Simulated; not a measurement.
System: Cd$_{2}$TeSe (ordered alloy on zincblende lattice), space group P-4m2 (No. 115), 4 atoms in the cell, relaxed with r2SCAN; a = 4.496 Å, c = 6.323 Å (tetragonal axes). Starting point: PBE, built-in PAW set, no spin polarisation, no spin-orbit coupling, 4×4×2 k mesh, 420 eV cutoff, fixed occupations. Many-body step: G0W0 with empty bands 381, screening cutoff 120 eV and frequency treatment contour deformation.

In PBE the smallest gap over these k points is 0.45 eV, with direct gaps of 0.45 eV at Γ, 2.01 eV at R and 3.43 eV at X.

What does G0W0 give?

Answer. Over the k points that were corrected, the smallest gap goes from 0.45 eV in PBE (direct at Γ) to 0.96 eV in G0W0 (direct at Γ), a change of +0.51 eV (+112 %). Counted from the valence top, the lowest empty level moves by +0.51 eV at Γ, +0.52 eV at R and +0.62 eV at X; over the 7 points that were corrected the shifts run from +0.33 to +0.62 eV: a spread of 0.29 eV on a mean of 0.52 eV, so one scissor shift doesn't describe this level. Only two empty levels a point were corrected, so a higher one could drop under them. The top filled level also moves against the valence top, by −0.10 eV at M. The quasiparticle weight (renormalisation factor) lies between 0.70 and 0.74 for the top filled and first empty levels.

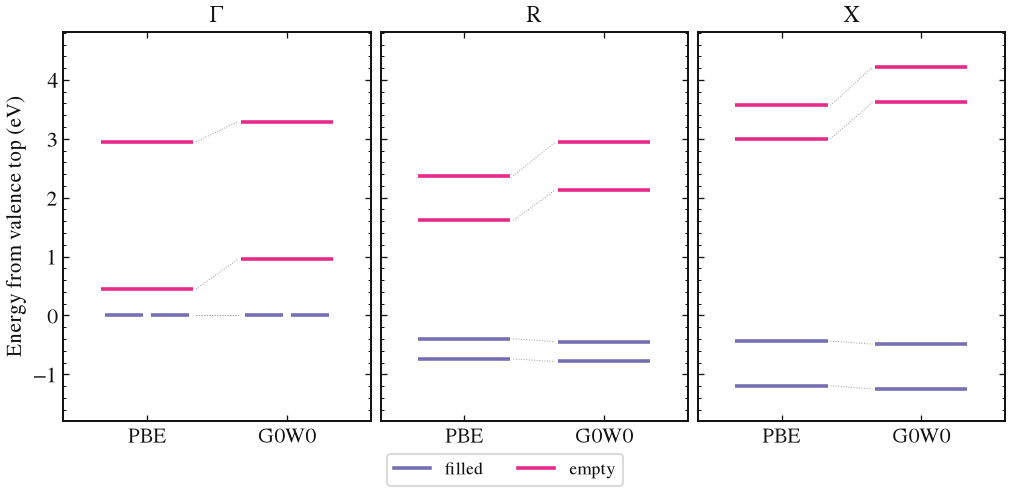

Levels at Γ, R and X in PBE and in G0W0, each set counted from its own valence top.

```csv
k point,PBE direct gap (eV),G0W0 direct gap (eV)
Γ,0.45,0.96
R,2.01,2.58
X,3.43,4.10
```

The k mesh is coarse (spacing up to 0.50 Å⁻¹), so the values aren't converged. The filled d shell of Cd makes such GW gaps lie low. The GW screening of so narrow a gap isn't settled on this k mesh. Spin-orbit coupling is left out, which matters for Te and Se. The cell was built by a generator and needn't be a form met in nature. Bands, cutoffs and mesh are finite, so these values aren't at the basis limit.

Timing: the run behind this (4 atoms in its input) took 3.1 min of wall time on 2 threads (processor not recorded). The program was a development build.
